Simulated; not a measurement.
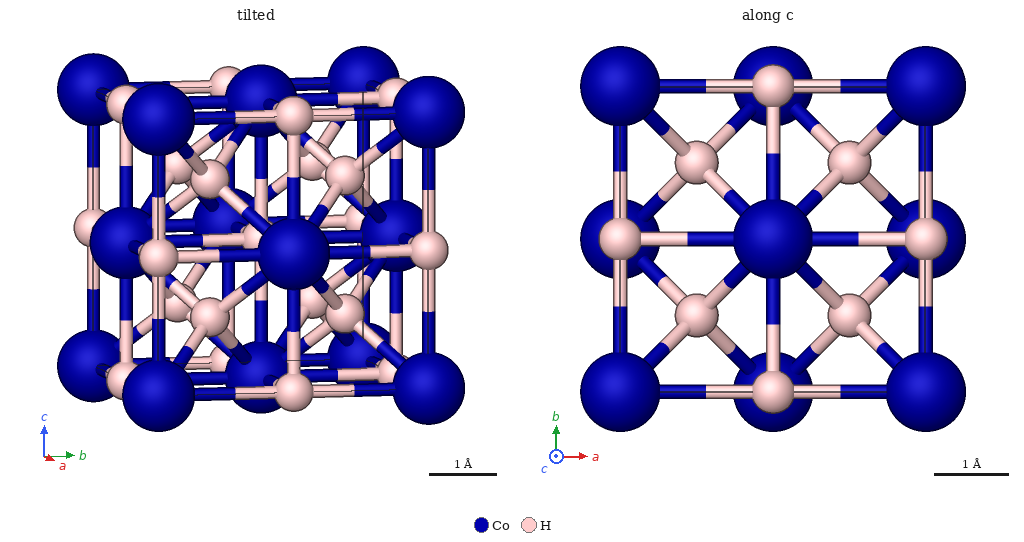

This ball-and-stick model is shown slightly off an axis and along the c axis. The wireframe shows the conventional unit cell. Cell: a = 4.16 Å, b = 4.16 Å, c = 4.16 Å, α = 90.00°, β = 90.00°, γ = 90.00°.

Origin of the cell: a structure type filled with these elements by a generator (whether the compound takes this form wasn't checked). Earlier steps of the study may have refined or changed the cell and positions. It went into a calculation with the program.

### Give a description of the structure.

Formula: CoH3. It is face-centred cubic, space group Fm-3m (No. 225). The structure is of the kind named D0₃ (BiF₃ or Fe₃Al type). The cell has 16 atoms, namely 4 Co, 12 H. Coordination numbers (contacts within bonding distance): Co 14 and H 4 to 6 (mean 4.7).

Run with an electronic-structure code, DFT PBE, scalar-relativistic, plane waves, PAW and these settings: an energy cutoff of 420 eV, k-points about 0.13 Å⁻¹ apart, Gaussian smearing of 0.1 eV, no spin polarisation (a spin-restricted run, not always the ground state).

### Is the electronic structure metallic or gapped?

No gap: in this calculation bands cross the Fermi level.

### Predict the Bader charges.

Co +0.41 e; H -0.21 to +0.01 e.

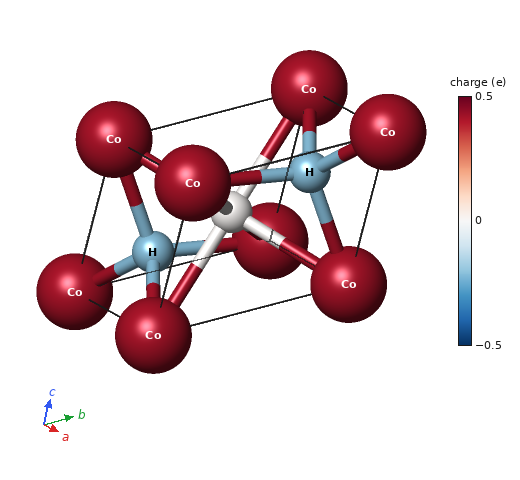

The atoms coloured by those charges. The run's cell of 4 atoms is drawn, so axes and origin can differ from the first picture.

### Is this an equilibrium geometry for the method given?

Yes. All forces vanish to within 0.01 eV/Å. The pressure is 0.0 GPa, close to zero.

Run time: the PBE single point behind this (4 atoms in its input) took 28 s of wall time on one thread of Intel Xeon Platinum 8488C (Sapphire Rapids), with a peak memory of 0.43 GiB. The command was `dft run input.yaml --threads 1 --pin off --max-ram 2048MiB --backend cpu --events-out ev --progress --plain --runs-dir out`. The host was shared, so the time is rough. The program was a development build.
